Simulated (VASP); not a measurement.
## Band-structure calculation of BeSe (part 2 of 2)

Continued. System: BeSe (F-43m, 2 atoms in the cell). Method: DFT, PBE, plane waves, PAW (VASP 6.6.1); cutoff 520 eV, 8×8×8 k-mesh, Fermi–Dirac smearing of 0.02 eV. The structure was built on a prototype by a generator. The geometry comes from this level: r2SCAN (a point of a series of strains).

Parts of OUTCAR, continued
```
 k-point    15 :       0.5000    0.2500    0.0000
  band No.  band energies     occupation
      1      -8.9527      2.00000
      2      -1.5941      2.00000
      3       0.3301      2.00000
      4       1.2964      2.00000
      5       7.3437      0.00000
      6      10.3567      0.00000
      7      11.3004      0.00000
      8      11.7269      0.00000
      9      15.8335      0.00000
     10      17.7038      0.00000
     11      18.0067      0.00000

 k-point    16 :      -0.3750    0.2500    0.0000
  band No.  band energies     occupation
      1      -8.9010      2.00000
      2      -1.6702      2.00000
      3      -0.1236      2.00000
      4       1.5998      2.00000
      5       7.7346      0.00000
      6      11.0776      0.00000
      7      11.1881      0.00000
      8      12.6967      0.00000
      9      13.6678      0.00000
     10      15.2043      0.00000
     11      19.0706      0.00000

 k-point    17 :      -0.2500    0.2500    0.0000
  band No.  band energies     occupation
      1      -9.2146      2.00000
      2      -1.1543      2.00000
      3       0.1647      2.00000
      4       2.1237      2.00000
      5       8.3172      0.00000
      6      10.3265      0.00000
      7      10.7439      0.00000
      8      11.5117      0.00000
      9      13.7068      0.00000
     10      15.4068      0.00000
     11      18.3970      0.00000

 k-point    18 :       0.3750    0.3750    0.0000
  band No.  band energies     occupation
      1      -9.0454      2.00000
      2      -1.1467      2.00000
      3       0.9027      2.00000
      4       0.9027      2.00000
      5       6.2672      0.00000
      6       7.8553      0.00000
      7      13.4848      0.00000
      8      13.4848      0.00000
      9      15.7996      0.00000
     10      18.4682      0.00000
     11      18.5556      0.00000

 k-point    19 :       0.5000    0.3750    0.0000
  band No.  band energies     occupation
      1      -8.7825      2.00000
      2      -1.5356      2.00000
      3       0.2299      2.00000
      4       0.8166      2.00000
      5       6.4729      0.00000
      6       8.1837      0.00000
      7      13.7355      0.00000
      8      13.8147      0.00000
      9      16.5848      0.00000
     10      18.0118      0.00000
     11      18.3257      0.00000

 k-point    20 :      -0.3750    0.3750    0.0000
  band No.  band energies     occupation
      1      -8.7205      2.00000
      2      -1.3485      2.00000
      3      -0.7041      2.00000
      4       1.0738      2.00000
      5       7.0198      0.00000
      6      10.0649      0.00000
      7      12.9051      0.00000
      8      13.2392      0.00000
      9      14.2218      0.00000
     10      16.1595      0.00000
     11      19.2112      0.00000

 k-point    21 :       0.5000    0.5000    0.0000
  band No.  band energies     occupation
      1      -8.7033      2.00000
      2      -1.7650      2.00000
      3       0.6410      2.00000
      4       0.6410      2.00000
      5       5.9042      0.00000
      6       7.4678      0.00000
      7      14.8837      0.00000
      8      14.8837      0.00000
      9      17.7624      0.00000
     10      17.9550      0.00000
     11      19.5334      0.00000

 k-point    22 :       0.3750    0.2500    0.1250
  band No.  band energies     occupation
      1      -9.5784      2.00000
      2      -0.3651      2.00000
      3       1.1020      2.00000
      4       2.1082      2.00000
      5       8.0596      0.00000
      6       9.5289      0.00000
      7      10.0963      0.00000
      8      11.0583      0.00000
      9      14.0535      0.00000
     10      16.5001      0.00000
     11      17.3043      0.00000

 k-point    23 :       0.5000    0.2500    0.1250
  band No.  band energies     occupation
      1      -9.1399      2.00000
      2      -1.4103      2.00000
      3       0.5501      2.00000
      4       1.6509      2.00000
      5       8.5346      0.00000
      6       9.2991      0.00000
      7      10.7917      0.00000
      8      11.7582      0.00000
      9      15.1490      0.00000
     10      16.0417      0.00000
     11      18.4708      0.00000

 k-point    24 :      -0.3750    0.2500    0.1250
  band No.  band energies     occupation
      1      -8.9276      2.00000
      2      -1.8918      2.00000
      3       0.4382      2.00000
      4       1.4192      2.00000
      5       8.7391      0.00000
      6       8.9540      0.00000
      7      11.5387      0.00000
      8      12.8737      0.00000
      9      13.6260      0.00000
     10      17.7043      0.00000
     11      17.8838      0.00000

 k-point    25 :       0.5000    0.3750    0.1250
  band No.  band energies     occupation
      1      -8.9772      2.00000
      2      -1.2328      2.00000
      3       0.3883      2.00000
      4       0.8699      2.00000
      5       7.3948      0.00000
      6       8.8448      0.00000
      7      11.4146      0.00000
      8      13.4512      0.00000
      9      16.0683      0.00000
     10      16.8629      0.00000
     11      18.9505      0.00000

 k-point    26 :      -0.3750    0.3750    0.1250
  band No.  band energies     occupation
      1      -8.7548      2.00000
      2      -1.3926      2.00000
      3      -0.3424      2.00000
      4       0.6919      2.00000
      5       8.0154      0.00000
      6      10.2157      0.00000
      7      10.9733      0.00000
      8      13.0246      0.00000
      9      14.6872      0.00000
     10      17.6340      0.00000
     11      18.4758      0.00000

 k-point    27 :      -0.2500    0.3750    0.1250
  band No.  band energies     occupation
      1      -8.8317      2.00000
      2      -1.3151      2.00000
      3      -0.4960      2.00000
      4       1.0622      2.00000
      5       8.5935      0.00000
      6      10.0408      0.00000
      7      11.2298      0.00000
      8      12.7805      0.00000
      9      13.8148      0.00000
     10      15.9869      0.00000
     11      19.3516      0.00000

 k-point    28 :      -0.3750    0.5000    0.1250
  band No.  band energies     occupation
      1      -8.6864      2.00000
      2      -1.5392      2.00000
      3       0.1601      2.00000
      4       0.2989      2.00000
      5       7.0803      0.00000
      6       8.4902      0.00000
      7      13.1857      0.00000
      8      13.6908      0.00000
      9      16.7752      0.00000
     10      16.9695      0.00000
     11      19.1582      0.00000

 k-point    29 :      -0.2500    0.5000    0.2500
  band No.  band energies     occupation
      1      -8.6694      2.00000
      2      -1.1079      2.00000
      3      -0.4918      2.00000
      4       0.0146      2.00000
      5       9.3919      0.00000
      6      10.3482      0.00000
      7      10.6314      0.00000
      8      11.2165      0.00000
      9      16.5264      0.00000
     10      16.7734      0.00000
     11      19.2418      0.00000

  Total        0.1907367      0.1907367      0.1907367      0.0000000      0.0000000     -0.0000000
  in kB        8.8865448      8.8865448      8.8865448      0.0000000      0.0000000     -0.0000000
  external PRESSURE =       8.8865448 kB  Pullay stress =       0.0000000 kB

 POSITION                                       TOTAL-FORCE (eV/Angst)
 -----------------------------------------------------------------------------------
      0.00000      0.00000      0.00000         0.000000      0.000000      0.000000
      1.29052      1.29052      1.29052        -0.000000     -0.000000     -0.000000
 -----------------------------------------------------------------------------------
    total drift:                                0.000000      0.000000      0.000000

  FREE ENERGIE OF THE ION-ELECTRON SYSTEM (eV)
  ---------------------------------------------------
  free  energy   TOTEN  =        -8.8581313248 eV

  energy  without entropy=       -8.8581313248  energy(sigma->0) =       -8.85813132
```

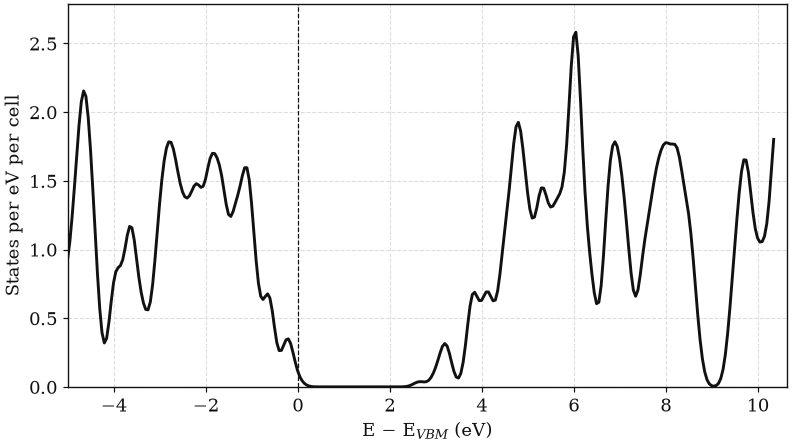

Fig. 1: Density of states (the curve is built from the levels of the k mesh with Gaussians 0.3 eV wide, which also blur the band edges), with energies from the valence-band top. There is a gap of 2.64 eV on the k-point mesh. Small ripples come from the finite k-point mesh.

The run was set up as follows.

INCAR
```
ENCUT = 520.000000
SIGMA = 0.020000
EDIFF = 1.00e-07
GGA = PE
PREC = Accurate
IBRION = -1
ISIF = 2
ISMEAR = -1
NBANDS = 11
NELM = 120
NSW = 0
LASPH = .TRUE.
LCHARG = .TRUE.
LELF = .TRUE.
LWAVE = .FALSE.
LREAL = .FALSE.
```

KPOINTS
```
KPOINTS created by Atomic Simulation Environment
0
Gamma
8 8 8
0 0 0
```

KPOINTS_OPT
```
special points
7
Reciprocal
0.0000000000 0.0000000000 0.0000000000 1
-0.5000000000 -0.5000000000 0.0000000000 1
-0.3750000000 -0.3750000000 0.2500000000 1
-0.3750000000 0.0000000000 0.3750000000 1
0.0000000000 0.0000000000 0.5000000000 1
-0.5000000000 -0.2500000000 0.2500000000 1
0.0000000000 0.5000000000 0.5000000000 1
```

POSCAR
```
Be Se
 1.0000000000000000
    -0.0000000000000000    2.5810353744964103    2.5810353744964103
     2.5810353744964103    0.0000000000000000    2.5810353744964103
     2.5810353744964103    2.5810353744964103    0.0000000000000000
 Be  Se
   1   1
Cartesian
  0.0000000000000000  0.0000000000000000 -0.0000000000000000
  1.2905176872482054  1.2905176872482054  1.2905176872482054
```

Launched with:
```bash
mpirun -np 1 vasp_std
```

Key numbers

- outcome: converged
- space group (tolerance 0.01 Å): F-43m (216)
- electrons treated: 8
- free energy: −8.8581 eV
- Fermi energy: 3.654 eV
- band gap: 2.64 eV
- pressure: 0.89 GPa
- largest force (length of the vector): under 0.001 eV/Å
- hardware: 1 CPU thread, shared host
- wall time: 11 s
- peak memory: 0.16 GiB

Hardware used: one MPI rank of Intel Xeon Platinum 8488C. The machine was shared with other jobs.
